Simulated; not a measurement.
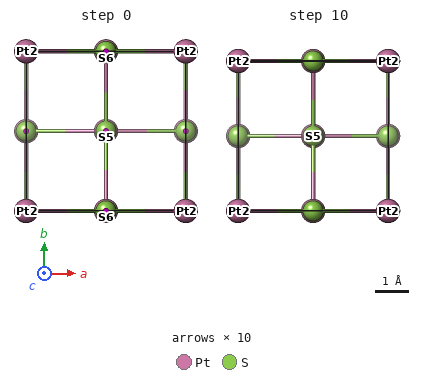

The structure of a crystal of PtS$_{2}$ (built on the anatase type) before (left) and after (right) a relaxation, at one scale. The purple arrows give the displacements (the part carried along by the change of the cell is left out), magnified 10 times.

The picture is a ball-and-stick view of the conventional cell (2 times the calculation's cell), seen along the c axis. Lengths and directions refer to the drawn axes.

Theory: DFT, PBEsol, plane waves, PAW. (plane-wave cutoff 420 eV; k-point mesh 6 × 6 × 6; occupations fermi dirac; smearing width 0.03 eV; no spin polarisation; cell and atoms relaxed; force threshold 0.01 eV/Å; at most 120 steps)

Q: Summarise the run.

A: The largest moves relative to the cell, 0.12 Å, are those of S atoms. Pt stays in place. The volume changes by −16.5 %, with a = b 4.947 → 4.647 Å (−6.1 %), c 12.416 → 11.752 Å (−5.4 %). Among the contacts that change: S–S 3.220 → 2.886 Å, Pt–S 2.583 → 2.325 Å, Pt–S 2.528 → 2.403 Å. Bond angles that change, for instance: Pt–S–Pt 156.2° → 150.4°, S–Pt–S 156.2° → 150.4°, Pt–S–Pt 101.9° → 104.8°. The space group stays I4_1/amd (No. 141). Over 8 accepted moves (10 points after the start) the energy falls by 1.776 eV per cell of the calculation. Largest force component: 1.3 eV/Å at the start, 0.001 eV/Å at the end. The pressure goes from −14.54 to 0.01 GPa. The line search rejected the trial step at point 5 of the run, counted from 0. At 1 point the geometry stayed and the basis and grid were re-selected for the new cell (energy shift of 3.2 meV per cell of the calculation at most each time). The run took 50 s on 2 threads of Arm Neoverse V1, with other jobs on the host, peak memory 0.48 GiB.
